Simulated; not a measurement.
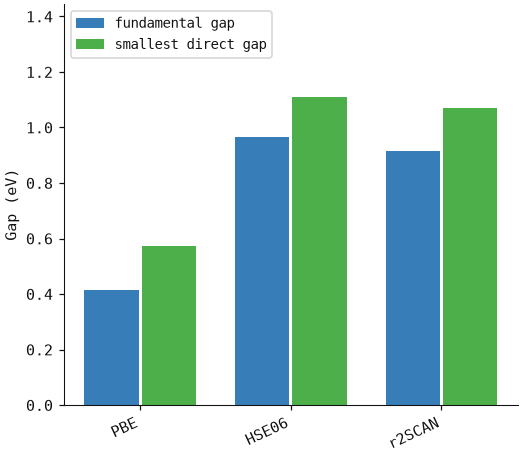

Gaps of Rb₃Sb, space group I4/mmm, 4 atoms in the cell, uniaxial (z) strain +3.3%, at several levels of theory on one cell (plane waves and PAW; edges over the mesh and the special points).

Q: How does the gap depend on the level, and does its kind change?

A: In rising order: PBE 0.42 eV, r2SCAN 0.92 eV and HSE06 0.97 eV. It is indirect at every level.

Time and hardware: 3 timed runs behind this (inputs of 4 atoms) took 2.4 to 69 s of wall time each, on 4 threads (processor not recorded). The program was a development build.
